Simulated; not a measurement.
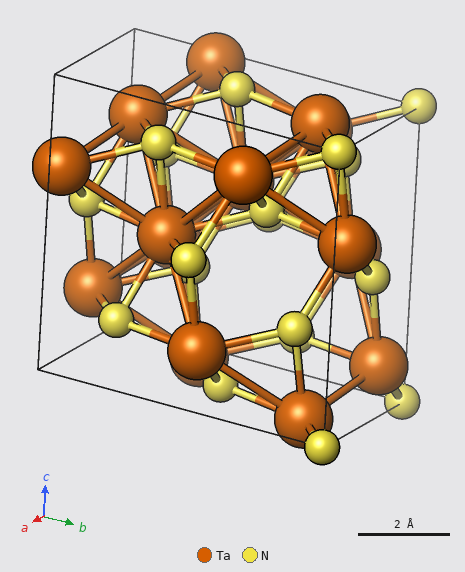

This is the input geometry for a relaxation of crystalline Ta₁₁N₁₂ (a generated structure, set up in P1) (coarse preliminary run). A ball-and-stick model of the cell of the calculation, seen slightly off an axis.

Case: 1 of 12 Ta atoms taken out at random.

Method: DFT PBE, scalar-relativistic, plane waves, PAW.

Input
```yaml
crystal:
  lattice:
    - [-5.9003693594, 0.0, -2.8977716013]
    - [2.9501846797, 5.1098697569, -2.8977716013]
    - [2.9501846797, -5.1098697569, -2.8977716013]
  atoms:
    - { symbol: Ta, position: [0.6696948749, 0.3285453696, 0.4928025237] }
    - { symbol: Ta, position: [0.3385369018, 0.9974049083, 0.1745248318] }
    - { symbol: Ta, position: [0.5009555415, 0.1623535038, 0.8306723813] }
    - { symbol: Ta, position: [0.0068999353, 0.1709697715, 0.3326510788] }
    - { symbol: Ta, position: [0.1643999976, 0.330052097, 0.9993758199] }
    - { symbol: Ta, position: [0.8347799919, 0.9977696665, 0.6628299848] }
    - { symbol: Ta, position: [0.668594597, 0.8368194543, 0.0027745936] }
    - { symbol: Ta, position: [0.3345597602, 0.4983987127, 0.6681712871] }
    - { symbol: Ta, position: [0.1653144276, 0.8362831319, 0.4986999057] }
    - { symbol: Ta, position: [0.8356338704, 0.5002057972, 0.1709663349] }
    - { symbol: Ta, position: [0.0007247773, 0.6696800944, 0.8349413406] }
    - { symbol: "N", position: [0.9998336097, 0.4978927058, 0.5026677623] }
    - { symbol: "N", position: [0.6665406577, 0.1711839883, 0.1619780654] }
    - { symbol: "N", position: [0.8357469511, 0.3272744664, 0.8301023418] }
    - { symbol: "N", position: [0.3340232356, 0.3336255686, 0.334062675] }
    - { symbol: "N", position: [0.8352562202, 0.8333122612, 0.332279133] }
    - { symbol: "N", position: [0.500951332, 0.4988711583, 0.0043035024] }
    - { symbol: "N", position: [0.1634103133, 0.1662964543, 0.659249321] }
    - { symbol: "N", position: [0.9941981852, 0.9930715749, 0.9986622688] }
    - { symbol: "N", position: [0.6662485862, 0.667781586, 0.6657572841] }
    - { symbol: "N", position: [0.5020697215, 0.0018709863, 0.5007156867] }
    - { symbol: "N", position: [0.1627205528, 0.6615042489, 0.1595995093] }
    - { symbol: "N", position: [0.3374117431, 0.8351356832, 0.8297595683] }
  symmetry: { detect: false }
basis:
  ecutwfc: 420
kpoints:
  mp_grid: { grid: [2, 2, 2], shift: [0.5, 0.5, 0.5] }
hamiltonian:
  xc: pbe
scf:
  occupations: { method: gaussian, width: 0.1 }
  lower_state_search: "off"
output:
  forces: true
  stress: true
  eigenvalues: true
relax:
  adjacent_minimum: "off"
  f_tol: 0.04
  max_steps: 50
  cell: { stress_tol: 0.3 }
```

Launched with:
```bash
dft run input.yaml --threads 4 --pin off --max-ram 9216MiB --backend cpu --events-out ev --progress --plain --runs-dir out
```

Q: Where does the relaxation end?

A: N17 moves most relative to the cell: 0.12 Å roughly along [0 −1 −3]. Largest moves by element: N 0.12 Å, Ta 0.12 Å. The drawn cell changes as follows: a 6.574 → 6.554 Å (−0.3 %), b 6.574 → 6.553 Å (−0.3 %), c 6.574 → 6.552 Å (−0.3 %), α 102.0° → 102.5°, β 102.0° → 102.5°, γ 102.0° → 102.5°; the volume changes by −1.6 %. Near-neighbour distances that change, for instance: Ta5–Ta6 2.893 → 3.054 Å, Ta1–Ta8 2.996 → 2.859 Å, Ta7–Ta10 2.975 → 2.860 Å, Ta3–N17 2.268 → 2.164 Å. Bond angles that change, for instance: Ta5–N19–Ta6 79.8° → 84.8°, Ta3–N13–Ta10 83.6° → 78.7°, Ta2–N19–Ta7 135.6° → 131.2°. The space group (tolerance 0.01 Å) goes from P1 (No. 1) to R32 (No. 155). Over 3 accepted moves (4 points after the start) the energy falls by 61.2 meV per atom. Largest force component: 2.9 eV/Å at the start, 0.02 eV/Å at the end. The pressure goes from −6.09 to −0.05 GPa. The SCF was repeated once at an unchanged geometry on a basis and grid sized afresh for the cell, which shifted the energy by 0.5 meV per atom at most.

Final geometry:

```
Ta N
1.0
    -5.90088   -0.00038   -2.85186
     2.95008    5.10993   -2.85046
     2.94928   -5.10931   -2.85018
Ta N
11 12
Direct
  0.66240 0.33557 0.50152
  0.33181 0.99622 0.17089
  0.50080 0.16693 0.83160
  0.00178 0.16493 0.33250
  0.17943 0.34453 0.01105
  0.82223 0.98746 0.65399
  0.66978 0.82755 0.00212
  0.33928 0.49701 0.66289
  0.17034 0.83485 0.49424
  0.83119 0.50428 0.16355
  0.99982 0.66591 0.83340
  0.00084 0.50123 0.49707
  0.66537 0.16593 0.16789
  0.83725 0.32954 0.83252
  0.33004 0.31952 0.33546
  0.84718 0.83671 0.32948
  0.50387 0.49511 0.98612
  0.16438 0.16590 0.66890
  0.00084 0.00223 0.99607
  0.67173 0.66301 0.67892
  0.49767 0.01239 0.50332
  0.15428 0.66891 0.16158
  0.33622 0.83057 0.83247
```

After the run, drawn alike:

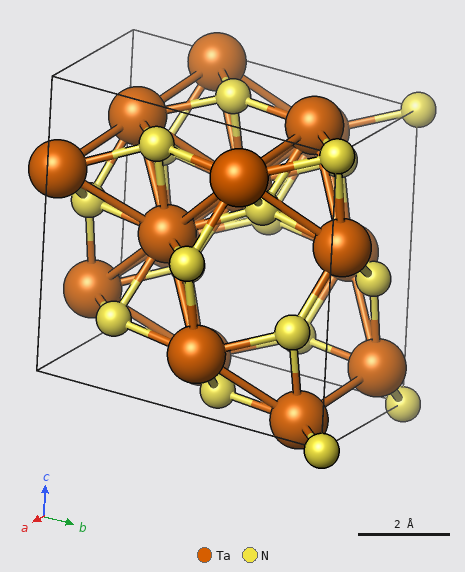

Limits of the set-up: the k-point mesh may be coarse for a cell with partly filled bands.

The PBE cell relaxation behind this (23 atoms in its input) needed 10 s on 4 threads of AMD EPYC 9R45 (Zen 5), with a peak memory of 0.94 GiB. The host was shared, and the program was a development build.
